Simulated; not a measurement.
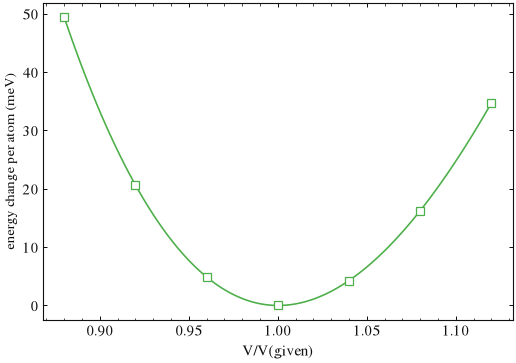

Plotted: energy change per atom against V/V(given) for Be, space group P6/mmm (No. 191).

The given structure:
```xyz
3
Lattice="3.5993 0.0000 0.0000 -1.7996 3.1171 0.0000 0.0000 0.0000 2.2165" Properties=species:S:1:pos:R:3 pbc="T T T"
Be    0.0000    0.0000    0.0000
Be    0.0000    2.0781    1.1082
Be    1.7996    1.0390    1.1082
```

How it was computed, with an electronic-structure code: plane-wave DFT, scalar-relativistic PAW made under PBE with cores redone for the functional, no dispersion; the given relaxed cell is scaled uniformly, energy at zero smearing counts from the unscaled cell, pressure at the given Fermi-Dirac smearing is positive in compression. Level: RPBE, no spin polarisation.

wave cutoff 420 eV; smearing width 0.1 eV; k mesh 11×11×16.

V(given) is 8.29 Å³/atom.

From this curve and the settings, what does the calculation give for the pressure at the same points?

The pressure falls from 17.50 GPa at V/V(given) 0.88 to −10.30 GPa at 1.12, and changes sign near 1.00.

```csv
V/V(given),pressure (GPa)
0.88,17.50
0.92,10.63
0.96,4.89
1.00,0.07
1.04,-3.99
1.08,-7.41
1.12,-10.30
```

Timing: 7 timed runs behind this (RPBE equation of state; inputs of 3 atoms) took 0.58 to 0.93 s of wall time each (median 0.83 s), on 2 threads of Intel Xeon 6975P-C (Granite Rapids). The hosts were shared with other jobs. The program was a development build.
